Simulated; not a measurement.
# Two runs on SiC

System: SiC (4 atoms in the cell).
Method of run 1: DFT, PBE, PAW with the program's default frozen-core files, scalar-relativistic, no spin polarisation.

Its volume is 0.88 times that of the source entry. Text and figures count atoms from 1; the logs count them from 0 in places.

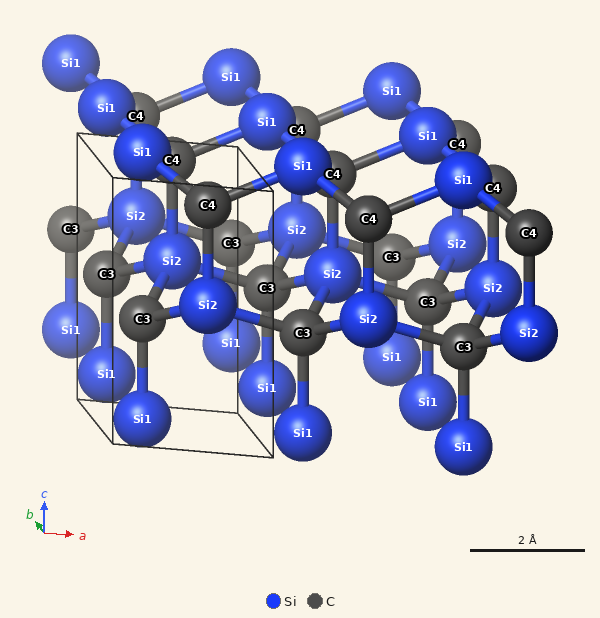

The starting structure (ball-and-stick view of the cell of the calculation, repeated 3 × 3 × 1, seen slightly off an axis; atoms are numbered from 1 in the order of the input). Near neighbours in the crystal (not all of them lie inside the picture): Si has 4 C at 1.81 to 1.83 Å; C has 4 Si at 1.81 to 1.83 Å.

### Input, run 1
```yaml
crystal:
  lattice:
    - [2.9629346264, 0.0, 0.0]
    - [-1.4814673132, 2.5659766562, 0.0]
    - [0.0, 0.0, 4.8626077398]
  atoms:
    - { symbol: Si, position: [0.3333333333, 0.6666666667, 8.21098e-05] }
    - { symbol: Si, position: [0.6666666667, 0.3333333333, 0.5000821098] }
    - { symbol: C, position: [0.3333333333, 0.6666666667, 0.3759178902] }
    - { symbol: C, position: [0.6666666667, 0.3333333333, 0.8759178902] }
kpoints:
  mp_grid: { grid: [13, 13, 7] }
scf:
  occupations: { method: fermi_dirac, width: 0.1 }
hamiltonian:
  xc: pbe
  pseudopotentials: { kind: paw }
output:
  forces: true
  stress: true
relax:
  f_tol: 0.005
  max_steps: 30
  cell: { stress_tol: 0.06, fix: [volume] }
```

Command:
```bash
dft run input.yaml --threads 1 --pin off --max-ram 3072MiB --backend cpu --events-out ev --progress --plain --runs-dir out
```

Hardware: 1 thread of Intel Xeon (Sapphire Rapids), 64 GiB of memory available, shared host.

### Output, shortened to warnings, some set-up lines, iterations and results (run 1)
```
Basis set: ecut = 420 eV, 701 PW (Γ), exchange–correlation on 40×40×72 points (8 copies of the dense FFT grid, shifted against one another)
Symmetry: 12 space group operations
k-points: 84 of 1183 (time reversal used)
Initial density: superposition of atomic densities (neutral atoms: chi_scale 0, normalization atom), corrected by the library's trained network
[...]
SCF iter   1: F=—  HF=-1773.812708 eV  |F-HF|=—  |Δ(HF+E_count)|=         —  Δρ=2.25e-3  dr2=1.39e-3  ethr=1.77e-3  ⟨swp⟩=5.0  Hψ=6576  notcnv=0
SCF iter   2: F=—  HF=-1773.812892 eV  |F-HF|=—  |Δ(HF+E_count)|=   1.84e-4  Δρ=8.94e-4  dr2=1.13e-4  ethr=8.70e-6  ⟨swp⟩=2.4  Hψ=2337  notcnv=0
SCF iter   3: F=—  HF=-1773.812947 eV  |F-HF|=—  |Δ(HF+E_count)|=   5.50e-5  Δρ=3.92e-4  dr2=2.02e-5  ethr=7.06e-7  ⟨swp⟩=2.8  Hψ=1781  notcnv=0
SCF iter   4: F=—  HF=-1773.813023 eV  |F-HF|=—  |Δ(HF+E_count)|=   7.60e-5  Δρ=3.61e-5  dr2=2.19e-7  ethr=1.27e-7  ⟨swp⟩=2.4  Hψ=1625  notcnv=0
SCF iter   5: F=-1773.813024 eV  HF=-1773.813024 eV  |F-HF|=6.61e-10  |Δ(HF+E_count)|=   3.75e-7  Δρ=4.29e-6  dr2=4.86e-9  ethr=1.37e-9  ⟨swp⟩=2.0  Hψ=1651  notcnv=0
[... 19 lines ...]
SCF iter   2: F=—  HF=-1773.813120 eV  |F-HF|=—  |Δ(HF+E_count)|=   5.04e-5  Δρ=4.21e-6  dr2=1.92e-9  ethr=2.70e-11  ⟨swp⟩=3.3  Hψ=2256  notcnv=0
SCF iter   3: F=—  HF=-1773.813120 eV  |F-HF|=—  |Δ(HF+E_count)|=   1.11e-9  Δρ=2.24e-6  dr2=4.80e-10  ethr=1.20e-11  ⟨swp⟩=1.0  Hψ=1029  notcnv=0
SCF iter   4: F=-1773.813120 eV  HF=-1773.813120 eV  |F-HF|=3.59e-11  |Δ(HF+E_count)|=  5.84e-10  Δρ=4.16e-7  dr2=5.63e-11  ethr=1.00e-12  ⟨swp⟩=3.0  Hψ=4135  notcnv=0
SCF 5 converged in 4 iterations: F = -1773.813120 eV  dr2 = 5.63e-11
relax step   5: F+E_penalty+E_count = -1773.81312039 eV  Δ(F+E_penalty+E_count) = -3.713e-6 eV  max|allowed force component| = 2.936e-4 eV/Å  Δτ_max = 0.0000 Å  P = +34.962 …
basis re-selected at this cell: Δ(F+E_penalty+E_count) = -3.713e-6 eV, ΔP = +0.000 GPa vs the last step (what re-selecting the basis moved, of the pressure what is left beyond the Pulay correction that the steps carried, after the strain that the cell walked since its last selection, with what the …
SCF converged after 4 iterations
Free energy (F): -1773.813120 eV
Harris-Foulkes:  -1773.813120 eV  (|F-HF|=3.59e-11)
Internal energy: -1773.813120 eV  (E = F + TS)
E sigma→0 (E₀):  -1773.813120 eV
Entropy (-TS):   -0.000001 eV (-0.000 meV/atom)
Fermi energy:    12.252087 eV
--- Per-component energies (eV) ---
  E_band       = 76.348749
  E_kinetic    = 284.503708
  E_local      = -197.077505  (includes V_loc(G=0)·N_el)
  E_nonlocal   = 106.947816
  E_hartree    = 62.932827
  E_xc         = -215.309947
  E_vxc        = -224.320160  (∫ρ·V_xc dr)
  E_paw        = -1225.280373  (= ΣΔE_a)
  E_vpaw       = -19.570884  (= ΣTr[D̂ρ^β])
  E_aug_tail   = 0.000030  (compensation charges beyond the density's cutoff)
  E_ewald      = -590.529676
  E_smearing   = -0.000001  (= −TS)
  E_closure    = 0.000000  (closes the sum)
  Σ components = -1773.813120   (vs F -1773.813120, Δ=0.00e0)
--- Forces (eV/Å), atoms counted from 1 ---
  atom   1  Si     0.00000000    -0.00000000     0.00029512
  atom   2  Si     0.00000000     0.00000000     0.00029512
  atom   3  C     -0.00000000     0.00000000    -0.00029200
  atom   4  C     -0.00000000    -0.00000000    -0.00029200
  max |Σ_I F_I| component: 6.24e-6 eV/Å
--- Stress (GPa, compression-positive) ---
       34.961233       0.000000       0.000000
        0.000000      34.961233       0.000000
        0.000000       0.000000      34.964527
  P = ⅓ Tr σ = 34.9623 GPa (349.623 kbar)
--- Relaxed structure (4 steps of the walk, 4 accepted, 1 SCFs on fresh bases) ---
  F+E_penalty+E_count = -1773.81312039 eV   max|allowed force component| = 2.936e-4 eV/Å   (the final SCF, on the basis selected at the relaxed cell)
  cell:  # Å, volume = 36.9695 Å³
    - [2.964198327063543, 0.0, 1.1491124239856215e-33]
    - [-1.4820991635317715, 2.5670710530923624, -5.30929523092145e-33]
    - [1.8858610368930764e-33, -8.97248170347886e-33, 4.858462557767444]
  atoms:
    - { symbol: Si, position: [0.3333333333333333, 0.6666666666666666, 8.303202896778305e-5] }
[...]
```

For run 2 the input was changed thus:
```diff
-  occupations: { method: fermi_dirac, width: 0.1 }
+  occupations: { method: fermi_dirac, width: 0.05 }
+basis:
+  ecutwfc: "200 eV"
```

Predict how the results change.

The free energy of run 2 is 881.1 meV per atom higher, the joint effect of these numerical settings. The pressure goes from 34.96 to 46.51 GPa. The SCF takes 33 iterations over all geometry steps against 19. On the same kind of shared host run 2 took about 0.63 times as long.

### Output, shortened to warnings, some set-up lines, iterations and results (run 2)
```
Warning: basis.ecutwfc = 200 eV is below the records' recommended 420 eV, and the density's cutoff is lower with it unless basis.ecutrho_ratio is high enough to keep the records' density cutoff: compare with a run at a higher cutoff
Basis set: ecut = 200 eV, 245 PW (Γ), exchange–correlation on 30×30×48 points (8 copies of the dense FFT grid, shifted against one another)
Symmetry: 12 space group operations
k-points: 84 of 1183 (time reversal used)
Initial density: superposition of atomic densities (neutral atoms: chi_scale 0, normalization atom), corrected by the library's trained network
[...]
SCF iter   1: F=—  HF=-1770.366439 eV  |F-HF|=—  |Δ(HF+E_count)|=         —  Δρ=4.35e-2  dr2=3.47e-1  ethr=1.77e-3  ⟨swp⟩=5.5  Hψ=6575  notcnv=0
SCF iter   2: F=—  HF=-1770.282799 eV  |F-HF|=—  |Δ(HF+E_count)|=   8.36e-2  Δρ=1.70e-2  dr2=2.80e-2  ethr=1.77e-3  ⟨swp⟩=2.5  Hψ=2583  notcnv=0
SCF iter   3: F=—  HF=-1770.288491 eV  |F-HF|=—  |Δ(HF+E_count)|=   5.69e-3  Δρ=8.02e-3  dr2=5.27e-3  ethr=1.75e-4  ⟨swp⟩=1.3  Hψ=1043  notcnv=0
SCF iter   4: F=—  HF=-1770.290935 eV  |F-HF|=—  |Δ(HF+E_count)|=   2.44e-3  Δρ=3.04e-4  dr2=1.13e-5  ethr=3.29e-5  ⟨swp⟩=2.0  Hψ=1680  notcnv=0
SCF iter   5: F=—  HF=-1770.291384 eV  |F-HF|=—  |Δ(HF+E_count)|=   4.49e-4  Δρ=4.94e-5  dr2=4.25e-7  ethr=7.04e-8  ⟨swp⟩=2.0  Hψ=1618  notcnv=0
[... 37 lines ...]
SCF iter   4: F=—  HF=-1770.288641 eV  |F-HF|=—  |Δ(HF+E_count)|=   1.25e-7  Δρ=4.39e-6  dr2=4.95e-9  ethr=4.52e-10  ⟨swp⟩=2.0  Hψ=1619  notcnv=0
SCF iter   5: F=—  HF=-1770.288641 eV  |F-HF|=—  |Δ(HF+E_count)|=   1.29e-9  Δρ=1.71e-6  dr2=7.00e-10  ethr=3.09e-11  ⟨swp⟩=2.0  Hψ=1643  notcnv=0
SCF iter   6: F=-1770.288641 eV  HF=-1770.288641 eV  |F-HF|=9.09e-12  |Δ(HF+E_count)|=  2.00e-10  Δρ=3.61e-7  dr2=2.57e-11  ethr=1.00e-12  ⟨swp⟩=3.0  Hψ=3907  notcnv=0
SCF 7 converged in 6 iterations: F = -1770.288641 eV  dr2 = 2.57e-11
relax step   7: F+E_penalty+E_count = -1770.28864052 eV  Δ(F+E_penalty+E_count) = +4.831e-3 eV  max|allowed force component| = 1.683e-3 eV/Å  Δτ_max = 0.0000 Å  P = +46.509 …
basis re-selected at this cell: Δ(F+E_penalty+E_count) = +4.831e-3 eV, ΔP = +0.026 GPa vs the last step (what re-selecting the basis moved, of the pressure what is left beyond the Pulay correction that the steps carried, after the strain that the cell walked since its last selection, with what the …
SCF converged after 6 iterations
Free energy (F): -1770.288641 eV
Harris-Foulkes:  -1770.288641 eV  (|F-HF|=9.09e-12)
Internal energy: -1770.288641 eV  (E = F + TS)
E sigma→0 (E₀):  -1770.288641 eV
Fermi energy:    12.393237 eV
--- Per-component energies (eV) ---
  E_band       = 77.302318
  E_kinetic    = 284.939101
  E_local      = -186.008171  (includes V_loc(G=0)·N_el)
  E_nonlocal   = 100.741192
  E_hartree    = 60.305116
  E_xc         = -217.215198
  E_vxc        = -226.733632  (∫ρ·V_xc dr)
  E_paw        = -1222.528938  (= ΣΔE_a)
  E_vpaw       = -16.246524  (= ΣTr[D̂ρ^β])
  E_aug_tail   = 0.000107  (compensation charges beyond the density's cutoff)
  E_ewald      = -590.521849
  E_smearing   = -0.000000  (= −TS)
  E_closure    = -0.000000  (closes the sum)
  Σ components = -1770.288641   (vs F -1770.288641, Δ=0.00e0)
--- Forces (eV/Å), atoms counted from 1 ---
  atom   1  Si     0.00000000     0.00000000    -0.00157494
  atom   2  Si     0.00000000    -0.00000000    -0.00157494
  atom   3  C      0.00000000    -0.00000000     0.00179068
  atom   4  C     -0.00000000     0.00000000     0.00179068
  max |Σ_I F_I| component: 4.31e-4 eV/Å
--- Stress (GPa, compression-positive) ---
       46.524141      -0.000000      -0.000000
       -0.000000      46.524141      -0.000000
       -0.000000      -0.000000      46.478909
  P = ⅓ Tr σ = 46.5091 GPa (465.091 kbar)
--- Relaxed structure (5 steps of the walk, 5 accepted, 2 SCFs on fresh bases) ---
  F+E_penalty+E_count = -1770.28864052 eV   max|allowed force component| = 1.683e-3 eV/Å   (the final SCF, on the basis selected at the relaxed cell)
  cell:  # Å, volume = 36.9695 Å³
    - [2.9645681680575695, 0.0, -4.2824065490147374e-35]
    - [-1.4822840840287848, 2.5673913447885504, 1.8321472027757343e-35]
    - [-7.028053553638792e-35, -5.8567112946989944e-36, 4.857250410542506]
  atoms:
    - { symbol: Si, position: [0.33333333333333337, 0.6666666666666667, -0.00010115147023867253] }
[...]
```

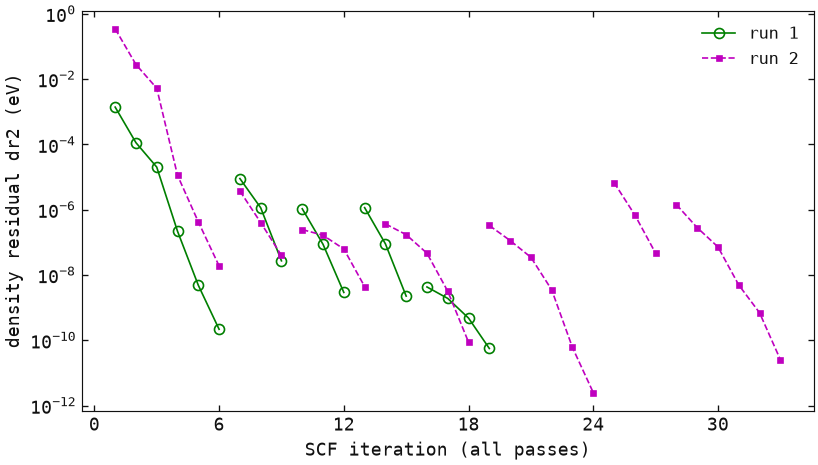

Convergence of the two runs: density residual dr2 against the SCF iteration. A break in a curve parts two SCF passes. Run 1 takes 19 iterations in all, and run 2 takes 33.

### The two runs side by side

| quantity | run 1 | run 2 |
| --- | --- | --- |
| outcome | converged | converged |
| free energy per atom (eV) | −443.4533 | −442.5722 |
| pressure (GPa) | 34.96 | 46.51 |
| largest force (eV/Å) | 0.000 | 0.002 |
| SCF iterations | 19 | 33 |
| irreducible k-points | 84 | 84 |
| wall time (shared host) | 11 s | 6.8 s |

For run 1: The cell is under a pressure of 35 GPa at this level, so it is not at its volume of zero pressure. For run 2: These settings are looser than, or depart from, a standard set-up, so the numbers are not reference values for this system. Warnings: the cutoff is below the recommended one.
